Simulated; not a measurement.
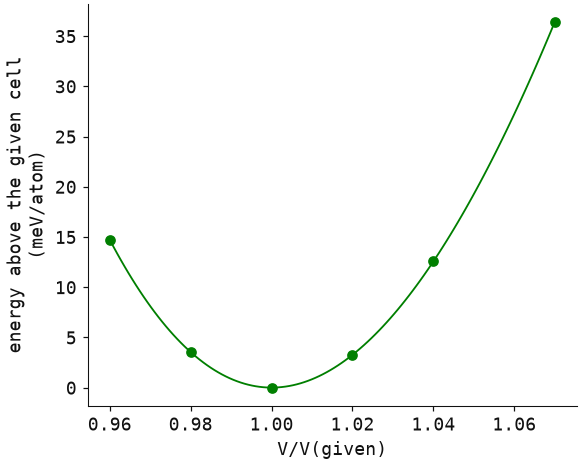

The picture above shows the energy above the given cell against V/V(given) for LuSi₂Ru₂, space group I4/mmm (No. 139) (cell built by us, not taken from a database).

The given structure:
```xyz
5
Lattice="-2.0695 2.0695 4.7034 2.0695 -2.0695 4.7034 2.0695 2.0695 -4.7034" Properties=species:S:1:pos:R:3 pbc="T T T"
Lu    0.0000    0.0000    0.0000
Ru    0.0000    2.0695    2.3517
Ru    2.0695    0.0000    2.3517
Si    0.0000    0.0000    3.4738
Si    0.0000    0.0000    5.9330
```

Method: plane-wave density functional theory, PAW datasets, Gaussian smearing 0.05 eV: equation of state, the given cell scaled in volume with shape and atoms relaxed at each volume (as far as symmetry leaves them free); third-order Birch-Murnaghan fit. Level: r2SCAN, no spin polarisation.

PAW set soft_2; wave cutoff 500 eV; k mesh 10×10×10; symmetry use detected.

V(given) is 16.12 Å³/atom.

From this curve and the settings, what does the calculation give for the pressure at the same points?

The pressure falls from 7.6 GPa at V/V(given) 0.96 to −9.7 GPa at 1.07, and changes sign near 1.00.

| V/V(given) | pressure (GPa) |
| --- | --- |
| 0.96 | 7.6 |
| 0.98 | 3.6 |
| 1.00 | 0.0 |
| 1.02 | −3.2 |
| 1.04 | −6.0 |
| 1.07 | −9.7 |

Wall time of the runs with 5 atoms in the input, where recorded: r2SCAN fixed-volume relaxation (5 runs), 47 to 52 s each; r2SCAN single point, 63 s. They ran on 4 threads of Arm Neoverse V1. The times give a sense of scale, and aren't a controlled comparison. The hosts were shared, and the program was a development build.
